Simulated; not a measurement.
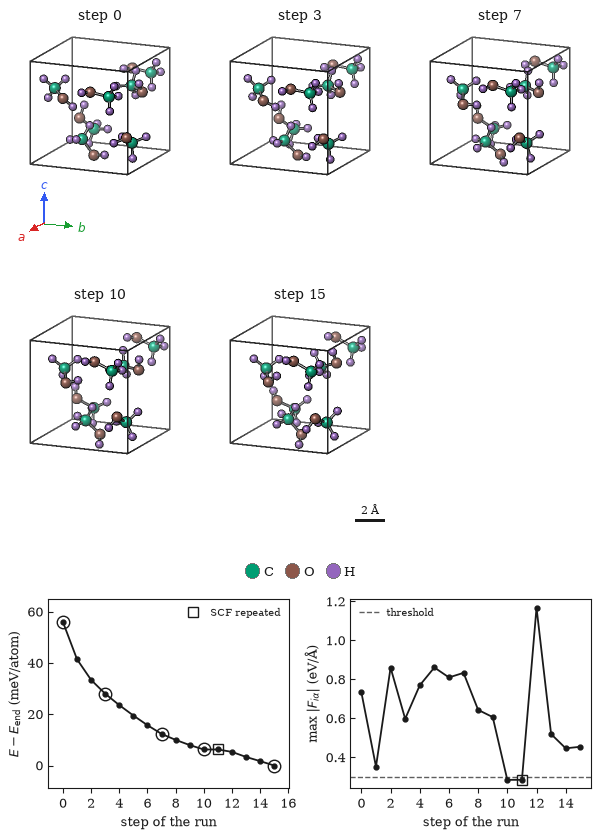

Frames of a relaxation of an amorphous cell of composition H4CO, marked on the history of the run. Style: ball-and-stick. Shown: the cell of the calculation, slightly off an axis.

The cell holds 6 CH3OH. The run prepares the start of a later molecular dynamics calculation, from a guessed geometry.

Level of theory: DFT PBE-D3(BJ), scalar-relativistic, plane waves, PAW. Set-up: plane-wave cutoff 420 eV; k-point mesh 1 × 1 × 1; occupations fermi dirac; smearing width 0.05 eV; no spin polarisation; atoms relaxed in a fixed cell; force threshold 0.3 eV/Å; at most 15 steps.

Q: Describe the path.

A: The relaxation stopped without meeting its thresholds, so the last structure isn't shown to be converged. It used up its limit of 15 steps. Over 14 accepted moves (15 points after the start) the energy falls by 56.0 meV per atom. Largest force component: 0.73 eV/Å at the start, 0.45 eV/Å at the end. 1 step only repeated the SCF at the same geometry. The forces were under the threshold at step 10 (counted from 0), but the run went on from there. An H atom moves most: 1.51 Å roughly along [1 −2 0]. Largest moves by element: H 1.51 Å, C 0.84 Å, O 0.79 Å. The cell stays as it was. Near-neighbour distances that change, for instance: C–O 1.423 → 1.450 Å, C–H 1.097 → 1.116 Å, C–H 1.090 → 1.104 Å, C–O 1.423 → 1.429 Å. Among the angles between lasting bonds that change: O–C–H 106.3° → 111.4°, O–C–H 106.3° → 109.9°, O–C–H 112.3° → 109.0°. From step 0 to 3: an H atom moves most (0.53 Å), energy −28.0 meV per atom. From step 3 to 7: an H atom moves most (0.71 Å), energy −15.7 meV per atom. From step 7 to 10: an H atom moves most (0.47 Å), energy −6.1 meV per atom. From step 10 to 15: an H atom moves most (0.68 Å), energy −6.3 meV per atom.

| step | E − E(0), meV/atom | largest force component, eV/Å | note |
| --- | --- | --- | --- |
| 0 | 0.00 | 0.7335 |  |
| 1 | -14.53 | 0.3525 |  |
| 2 | -22.58 | 0.8605 |  |
| 3 | -27.97 | 0.5979 |  |
| 4 | -32.41 | 0.7698 |  |
| 5 | -36.46 | 0.8614 |  |
| 6 | -40.24 | 0.8103 |  |
| 7 | -43.63 | 0.8337 |  |
| 8 | -45.98 | 0.6438 |  |
| 9 | -48.00 | 0.6068 |  |
| 10 | -49.72 | 0.2848 |  |
| 11 | -49.72 | 0.2850 | same geometry, SCF repeated |
| 12 | -50.65 | 1.1679 |  |
| 13 | -52.63 | 0.5196 |  |
| 14 | -54.26 | 0.4467 |  |
| 15 | -55.98 | 0.4546 |  |

Limits of the set-up: the program's low-accuracy preset was used; the periodic images lie only 7.4 Å apart, so the values are limited by the cell's size.

Cost: a run of the PBE-D3(BJ) relaxation behind this (36 atoms in its input) lasted 41 s of wall time on one thread of Arm Neoverse V2. Launch command: `dft run input.yaml --threads 1 --pin off --max-ram 3072MiB --backend cpu --events-out ev --progress --plain --runs-dir out`. The host was shared with other jobs. The program was a development build.
